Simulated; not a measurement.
**Run report: SnS₂, band-structure calculation**

The run: band-structure calculation of SnS₂ (P-3m1, 3 atoms in the cell). Method and program: DFT, r2SCAN, plane waves, PAW, no spin polarisation.

The structure was built on a prototype by a generator. The geometry comes from this level: r2scan-rvv10 (a point of a series of strains). It belongs to a series of runs on one base structure; here: uniaxial_z strain -1.0%. Figures and captions count atoms from 1; the log counts them from 0 in places.

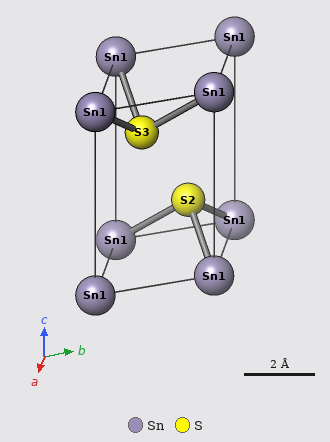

Figure 1. The input geometry (ball-and-stick view of the cell of the calculation, seen at an oblique angle; atoms are numbered from 1 in the order of the input). An atom can appear more than once, as a periodic image.

## Input file
```yaml
crystal:
  lattice:
    - [3.6607548065, 0.0, 0.0]
    - [-1.8303774033, 3.1703066595, 0.0]
    - [0.0, 0.0, 5.9021630483]
  atoms:
    - { symbol: Sn, position: [0.0, 0.0, 0.0] }
    - { symbol: S, position: [0.3333333333, 0.6666666667, 0.2478387914] }
    - { symbol: S, position: [0.6666666667, 0.3333333333, 0.7521612086] }
kpoints:
  mp_grid: { grid: [12, 12, 4] }
  band_path:
    path:
      - [0.0, 0.0, 0.0]
      - [0.5, 0.0, 0.0]
      - [0.3333333333, 0.3333333333, 0.0]
      - [0.0, 0.0, 0.5]
      - [0.5, 0.0, 0.5]
      - [0.3333333333, 0.3333333333, 0.5]
      - [0.0, -0.5, 0.25]
      - [-0.104167, 0.052083, 0.0]
      - [0.0, 0.458333, 0.320312]
    npoints: 1
hamiltonian:
  xc: r2scan
scf:
  occupations: { method: fixed }
  n_extra_bands: 4
output:
  forces: true
  stress: true
  eigenvalues: true
  write_density: true
  write_potential: true
  elf: true
  volumetric_format: npy
```

Run on 2 threads of AMD EPYC (Zen 3), 1656 GiB of memory available, shared host.

Launch command:
```bash
dft run input.yaml --threads 2 --pin off --max-ram 29491MiB --backend cpu --events-out ev --progress --plain --runs-dir out
```

## What the program printed
```
scf.n_extra_bands = 4 over 13 filled bands (N_el = 26.0): the run solves 17 bands
Engine: dft, x86_64-unknown-linux-gnu
Pseudopotentials: kind: paw
Pseudopotential: Sn, paw, valence charge 14, recommended cutoff 500 eV (meta_gga), Sn.paw
Pseudopotential: S, paw, valence charge 6, recommended cutoff 500 eV (meta_gga), S.paw
Functional definition: r2SCAN
  parameter k0 = 0.174
  parameter k1 = 0.065
  parameter a1 = 4.9479
  exchange = r2scan_x(k0 = k0, k1 = k1, a1 = a1)
  correlation = r2scan_c
Crystal: 3 atoms, lattice volume = 68.499 Å³
Basis set: ecut = 500 eV, 1761 PW (Γ), exchange–correlation on 108×108×180 points (64 copies of the dense FFT grid, shifted against one another)
Bands: 17, of which v1, the nominal top of the filled ones, is band 13 counted from 1 (12 counted from 0)
Symmetry: 12 space group operations
Space group: P-3m1 (ITA 164), of the structure as read, at distance tolerance 4.1e-5 Å
k-points: 69 of 576
Non-local potential: Sn, projectors of the file, l = 0: 2, l = 1: 2, l = 2: 2, l = 3: 2
Non-local potential: S, projectors of the file, l = 0: 2, l = 1: 2, l = 2: 2
PAW form: soft (Blöchl's): semilocal exchange-correlation on the pseudo side does not see the compensation charge
PAW frozen core: Sn, regenerated for the run's functional (the file was generated under x = pbe(κ = 0.804, μ = 0.2195149727645171), c = pbe(β = 0.06672455060314922))
PAW frozen core: S, regenerated for the run's functional (the file was generated under x = pbe(κ = 0.804, μ = 0.2195149727645171), c = pbe(β = 0.06672455060314922))
PAW one-centre angular grid: Sn, 590 points (default); XC on 249 of its mesh's 2787 points in the sphere
PAW one-centre angular grid: S, 302 points (default); XC on 160 Gauss nodes
Initial density: superposition of atomic densities (neutral atoms: chi_scale 0, normalization atom), corrected by the library's trained network
Initial wavefunctions: pseudopotential atomic-orbital guess
Functional: x = r2scan, c = r2scan; τ floored in thin density (d = 2e-4 eV/Å³)
SCF iter   1: F=—  HF=-7851.702378 eV  |F-HF|=—  |Δ(HF+E_count)|=         —  Δρ=6.29e-3  dr2=1.80e-2  dr2_τ=1.72e-2  ethr=1.77e-3  ⟨swp⟩=5.0  Hψ=5534  notcnv=0  defer=129
preconditioner: auto → Resta (q_TF=auto, 2.322 Å⁻¹)  ε∞=2.8  [insulator: Δε(μ)=1.749 eV  Ē_g=16.919 eV  n_scr=22 (ndim 8)  ℏωp=22.9 eV  f_vac=0.024  ε∞_Penn≈2.8]
SCF iter   2: F=—  HF=-7851.730926 eV  |F-HF|=—  |Δ(HF+E_count)|=   2.85e-2  Δρ=3.47e-3  dr2=5.58e-3  dr2_τ=6.66e-5  ethr=6.94e-5  ⟨swp⟩=2.9  Hψ=2681  notcnv=0  defer=135
SCF iter   3: F=—  HF=-7851.730512 eV  |F-HF|=—  |Δ(HF+E_count)|=   4.14e-4  Δρ=5.35e-4  dr2=1.52e-4  dr2_τ=1.37e-5  ethr=2.14e-5  ⟨swp⟩=2.7  Hψ=1828  notcnv=0  defer=135
SCF iter   4: F=—  HF=-7851.730457 eV  |F-HF|=—  |Δ(HF+E_count)|=   5.56e-5  Δρ=1.19e-4  dr2=6.35e-6  dr2_τ=8.80e-7  ethr=5.85e-7  ⟨swp⟩=2.0  Hψ=2177  notcnv=0  defer=135
SCF iter   5: F=—  HF=-7851.730460 eV  |F-HF|=—  |Δ(HF+E_count)|=   3.66e-6  Δρ=3.83e-5  dr2=7.11e-7  dr2_τ=2.08e-8  ethr=2.44e-8  ⟨swp⟩=2.0  Hψ=1605  notcnv=0  defer=3
SCF iter   6: F=-7851.730461 eV  HF=-7851.730461 eV  |F-HF|=3.32e-8  |Δ(HF+E_count)|=   7.18e-7  Δρ=7.79e-6  dr2=7.22e-8  dr2_τ=3.04e-9  ethr=3.85e-10  ⟨swp⟩=11.8  Hψ=10486  notcnv=0
SCF 1 converged in 6 iterations: F = -7851.730461 eV  dr2 = 7.22e-8
  greatest PAW one-centre occupation: 0.993 electrons in one spin orbital (limit 2), on the Sn atom at site 0 (counted from 0), in its partial waves of l = 2
```

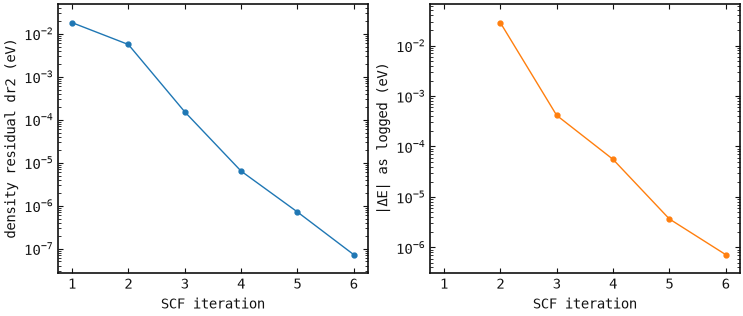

Figure 2. Convergence of the self-consistent field: density residual dr2 and size of the energy change against the SCF iteration. The residual falls at every step.

```
NSCF: frozen V_eff on 9 k-points
SCF converged after 6 iterations
Free energy (F): -7851.730461 eV
Harris-Foulkes:  -7851.730461 eV  (|F-HF|=3.32e-8)
Internal energy: -7851.730461 eV  (E = F + TS)
E sigma→0 (E₀):  -7851.730461 eV
Fermi energy:    6.173090 eV
--- Per-component energies (eV) ---
  E_band       = -138.062992
  E_kinetic    = 400.104193
  E_local      = -1602.250015  (includes V_loc(G=0)·N_el)
  E_nonlocal   = 26.194988
  E_hartree    = 849.037420
  E_xc         = -555.758408
  E_vxc        = -290.315309  (∫ρ·V_xc dr)
  E_paw        = -5385.436619  (= ΣΔE_a)
  E_vpaw       = -384.991671  (= ΣTr[D̂ρ^β])
  E_aug_tail   = 0.000002  (compensation charges beyond the density's cutoff)
  E_vtau       = 15.111255  (kinetic-family band-sum trace: ∫τ·v_τ [+ j·A + Jᵃ·Aᵃ] dr)
  E_ewald      = -1584.137810
  E_core_change = 0.515786  (= ΣΔE_core)
  E_smearing   = -0.000000  (= −TS)
  E_closure    = -0.000000  (closes the sum)
  Σ components = -7851.730461   (vs F -7851.730461, Δ=0.00e0)
--- Forces (eV/Å), atoms counted from 1 ---
  atom   1  Sn     0.00000000    -0.00000000     0.00000000
  atom   2  S     -0.00000000     0.00000000    -0.03769118
  atom   3  S      0.00000000    -0.00000000     0.03769118
  max |Σ_I F_I| component: 9.25e-18 eV/Å
--- Stress (GPa, compression-positive) ---
        1.026141      -0.000000       0.000000
       -0.000000       1.026141      -0.000000
        0.000000      -0.000000       1.188615
  P = ⅓ Tr σ = 1.0803 GPa (10.803 kbar)
--- Band table (eV; the first three rows and the last of 69) ---
  k-point 0: bands = ["-15.5034", "-15.5034", "-15.4517", "-15.4268", "-15.4268", "-8.1921", "-6.0952", "0.5308", "5.4516", "5.4516", "5.7461", "5.7461", "6.1731", "8.5106", "10.2668", "11.9849", "11.9849"]
  k-point 1: bands = ["-15.5034", "-15.5034", "-15.4516", "-15.4268", "-15.4268", "-8.1144", "-6.2689", "1.0007", "5.2032", "5.4031", "5.4031", "5.8178", "5.8178", "9.1488", "10.3130", "11.8522", "11.8522"]
  k-point 2: bands = ["-15.5034", "-15.5034", "-15.4515", "-15.4268", "-15.4268", "-8.0235", "-6.4499", "1.6357", "4.2590", "5.3676", "5.3676", "5.8770", "5.8770", "9.5956", "10.3563", "11.7277", "11.7277"]
  k-point 68: bands = ["-15.5318", "-15.5318", "-15.4259", "-15.4259", "-15.3999", "-5.6544", "-5.6544", "-1.0476", "2.0238", "2.0238", "2.5102", "5.8001", "5.8001", "9.5569", "12.1021", "12.1021", "13.7972"]
```

## File bands.tsv
```
# k_distance	band_0	band_1	band_2	band_3	band_4	band_5	band_6	band_7	band_8	band_9	band_10	band_11	band_12	band_13	band_14	band_15	band_16
# fermi_ev = 6.173090
# lock_threshold_ev = 1e-6
# [0, 0, 0] at k_distance = 0.000000
# [0.5, 0, 0] at k_distance = 0.990943
# [0.3333333333, 0.3333333333, 0] at k_distance = 1.563064
# [0, 0, 0.5] at k_distance = 2.825051
# [0.5, 0, 0.5] at k_distance = 3.815993
# [0.3333333333, 0.3333333333, 0.5] at k_distance = 4.388115
# [0, -0.5, 0.25] at k_distance = 6.468024
# [-0.104167, 0.052083, 0] at k_distance = 7.509543
# [0, 0.458333, 0.320312] at k_distance = 8.496136
# levels_relative_to = fermi_ev
# free_energy_ev = -7851.730461
# largest_residual_norms_ev = 2.171e-4 2.138e-4 1.050e-3 1.115e-3 1.139e-3 1.334e-3 2.469e-3 2.221e-3 1.510e-3 1.643e-3 2.205e-3 1.191e-3 1.234e-3 1.326e-3 1.084e-3 2.067e-3 1.239e-3
0.000000	-21.676512	-21.676512	-21.624747	-21.599842	-21.599842	-14.365225	-12.268313	-5.642273	-0.721484	-0.721484	-0.426983	-0.426983	0.000000	2.337490	4.093728	5.811775	5.811775
0.990943	-21.764720	-21.642937	-21.636797	-21.567451	-21.566132	-12.431656	-11.722683	-6.967362	-4.471875	-2.747879	-2.670174	-0.996696	-0.340589	1.965213	4.959081	6.405980	6.610050
1.563064	-21.704655	-21.704655	-21.599004	-21.599004	-21.573200	-11.845610	-11.845610	-7.302300	-3.641521	-3.641521	-3.301354	-1.395207	-1.395207	2.369295	7.556498	7.556498	8.267609
2.825051	-21.676512	-21.676512	-21.624561	-21.599864	-21.599864	-14.196557	-12.622965	-4.537363	-1.914120	-0.805520	-0.805520	-0.296052	-0.296052	3.422461	4.183259	5.554595	5.554595
3.815993	-21.765043	-21.642996	-21.636899	-21.567266	-21.566137	-12.334841	-11.793389	-7.125831	-4.913910	-2.513767	-1.826368	-0.742512	-0.676577	1.793132	5.151569	6.041031	6.866195
4.388115	-21.704861	-21.704861	-21.599026	-21.599026	-21.573029	-11.827499	-11.827499	-7.220714	-4.149298	-4.149298	-3.662930	-0.373035	-0.373035	3.383841	5.929001	5.929001	7.624106
6.468024	-21.764881	-21.642966	-21.636848	-21.567359	-21.566134	-12.386527	-11.754630	-7.050801	-4.708764	-2.596990	-2.360621	-0.718663	-0.506187	1.754712	5.027195	6.716672	6.995685
7.509543	-21.682051	-21.671914	-21.621009	-21.603172	-21.599461	-14.271916	-12.202136	-5.614706	-1.453600	-1.231362	-0.501368	-0.396696	0.000603	2.823904	4.565235	5.592986	6.012085
8.496136	-21.763341	-21.643044	-21.636371	-21.568286	-21.567234	-12.437948	-11.754375	-7.053492	-4.699428	-2.538398	-2.114558	-0.769557	-0.578293	1.695317	5.138761	6.735706	6.942056
```

## File v_z.tsv
```
# z_ang	v_es[eV]	v_tot[eV]
# format = dft-planar-average/11
# xc	r2scan
# density_cutoff_ev	2000
# datasets	Sn=:simpson_from_first_knot:soft:shift=0	S=:simpson_from_first_knot:soft:shift=0
# lattice	3.660754807	0.000000000	0.000000000
# lattice	-1.830377403	3.170306659	0.000000000
# lattice	0.000000000	0.000000000	5.902163048
# sites	3
# site	50	0.000000000	0.000000000	0.000000000
# site	16	-0.000000000	2.113537773	1.462784957
# site	16	1.830377403	1.056768887	4.439378092
0.000000	5.310605e0	-8.469940e0
0.131159	5.005242e0	-8.694624e0
0.262318	4.215972e0	-9.214688e0
0.393478	3.248689e0	-9.716023e0
0.524637	2.437520e0	-9.999932e0
0.655796	1.892461e0	-1.018835e1
0.786955	1.533492e0	-1.033918e1
0.918114	1.321092e0	-1.053206e1
1.049273	1.247988e0	-1.059888e1
1.180433	1.290519e0	-1.049913e1
1.311592	1.479331e0	-1.028236e1
1.442751	1.820282e0	-9.737622e0
1.573910	2.309614e0	-8.913056e0
1.705069	3.024226e0	-7.700322e0
1.836229	4.109469e0	-6.065062e0
1.967388	5.678341e0	-3.889854e0
2.098547	7.566057e0	-1.293002e0
2.229706	9.333316e0	1.223568e0
2.360865	1.061872e1	3.263576e0
2.492024	1.142035e1	4.764591e0
2.623184	1.191956e1	5.889541e0
2.754343	1.221333e1	6.715576e0
2.885502	1.234873e1	7.297838e0
3.016661	1.234873e1	7.297838e0
3.147820	1.221333e1	6.715576e0
3.278979	1.191956e1	5.889541e0
3.410139	1.142035e1	4.764591e0
3.541298	1.061872e1	3.263576e0
3.672457	9.333316e0	1.223568e0
3.803616	7.566057e0	-1.293002e0
3.934775	5.678341e0	-3.889854e0
4.065935	4.109469e0	-6.065062e0
4.197094	3.024226e0	-7.700322e0
4.328253	2.309614e0	-8.913056e0
4.459412	1.820282e0	-9.737622e0
4.590571	1.479331e0	-1.028236e1
4.721730	1.290519e0	-1.049913e1
4.852890	1.247988e0	-1.059888e1
4.984049	1.321092e0	-1.053206e1
5.115208	1.533492e0	-1.033918e1
5.246367	1.892461e0	-1.018835e1
5.377526	2.437520e0	-9.999932e0
5.508686	3.248689e0	-9.716023e0
5.639845	4.215972e0	-9.214688e0
5.771004	5.005242e0	-8.694624e0
```

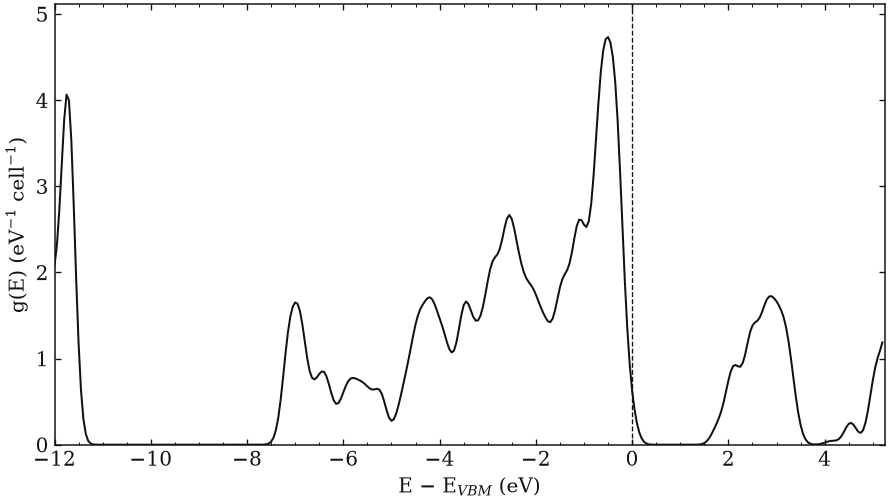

Figure 3. Density of states (the curve is built from the levels of the k mesh with Gaussians 0.3 eV wide, which also blur the band edges), with energies from the valence-band top. There is a gap of 1.75 eV on the k-point mesh. Small ripples come from the finite k-point mesh.

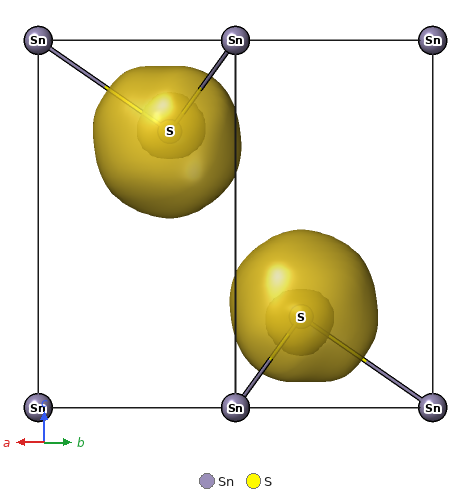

Figure 4. Isosurface of the electron localisation function at 0.7 (yellow), seen along [110]. Core shells and regions of very low density are left out. Sticks mark near contacts. The outline is the cell set on symmetry axes. Profiles from the grid: Sn–S (2.57 Å): the ELF is about 0.60 at the midpoint. In a PAW calculation such maps are meaningful between the atoms, not at the nuclei.

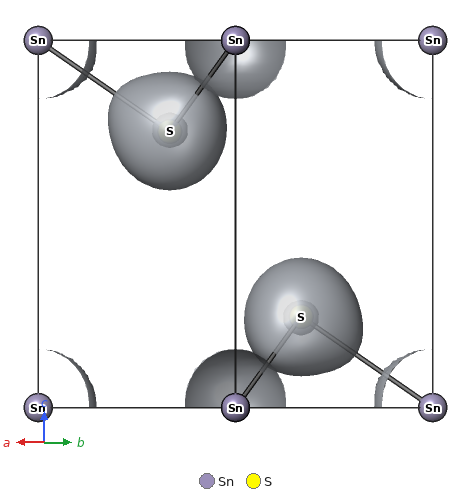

Figure 5. Isosurface of the valence charge density (pseudo) at 0.6 e/Å³ (grey), seen along [110]. Sticks mark near contacts. The outline is the cell set on symmetry axes. At this value the density breaks into separate islands; it holds about 60 % of the electrons treated as valence (semicore included). It is pinched off along the Sn–S (2.57 Å) contacts. On the grid the lowest density along these lines, outside the cores, is 0.44 e/Å³ (Sn–S, 2.57 Å).

## Results in brief

```tsv
quantity	value
outcome	converged
space group (tolerance 0.01 Å)	P-3m1 (164)
electrons treated	26
free energy	−7851.7305 eV
Fermi energy	6.173 eV
gap on the k-point mesh	1.75 eV
pressure	1.08 GPa
largest force (length of the vector)	0.038 eV/Å
wall time	4.8 s (CPU time 9.2 s)
peak memory	0.68 GiB
```
